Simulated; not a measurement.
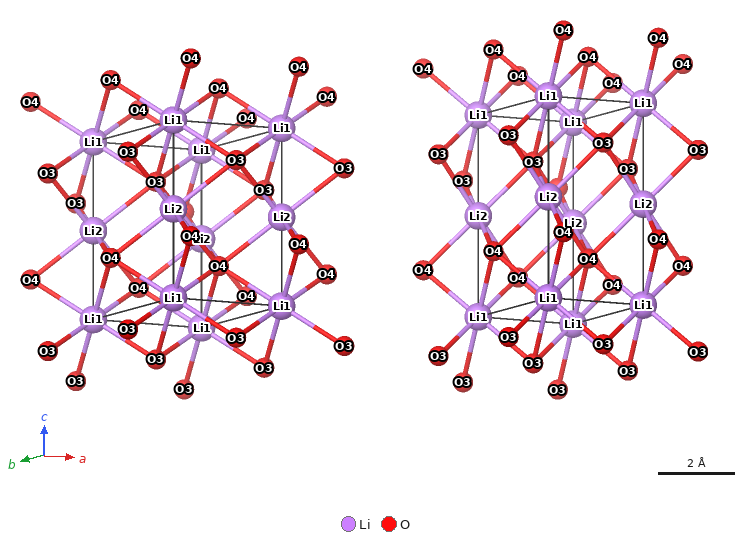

Two geometries of solid LiO (a generated structure, set up in P6_3/mmc) (coarse preliminary run), drawn at one scale. One is the start of a relaxation, the other its converged end. Style: ball-and-stick. Shown: the cell of the calculation, from a free direction.

These are results of DFT PBE, scalar-relativistic, plane waves, PAW, not measurements. Set-up: plane-wave cutoff 420 eV; k-point mesh 6 × 6 × 4; occupations gaussian; smearing width 0.1 eV; no spin polarisation; cell and atoms relaxed; force threshold 0.04 eV/Å; at most 70 steps.

Question: Which one is relaxed?

Answer: The right one is the relaxed one. No atom moves by more than 0.005 Å relative to the cell. Cell: a = b 2.961 → 2.594 Å (−12.4 %), c 4.879 → 5.539 Å (+13.5 %). Volume −12.9 %. Some distances before and after: Li1–Li2 2.439 → 2.769 Å, Li1–O3 2.100 → 2.040 Å. Among the angles between lasting bonds that change: Li1–O4–Li2 71.0° → 85.5°, Li1–O4–Li1 89.7° → 79.0°, O3–Li2–O3 89.7° → 79.0°. The space group stays P6_3/mmc (No. 194). After 6 accepted moves (8 points after the start) the energy has fallen by 94.9 meV per atom. All forces vanish by symmetry, so only the cell relaxes. The pressure goes from −5.12 to 0.07 GPa. At 2 points the geometry stayed and the basis and grid were re-selected for the new cell (energy shift of 6.4 meV per atom at most each time).

Time and hardware: the PBE cell relaxation behind this (4 atoms in its input) took 5.6 s of wall time on one thread of Intel Xeon 6975P-C (Granite Rapids), with a peak memory of 0.32 GiB. Launch command: `dft run input.yaml --threads 1 --pin off --max-ram 2048MiB --backend cpu --events-out ev --progress --plain --runs-dir out`. The host was shared with other jobs. The program was a development build.
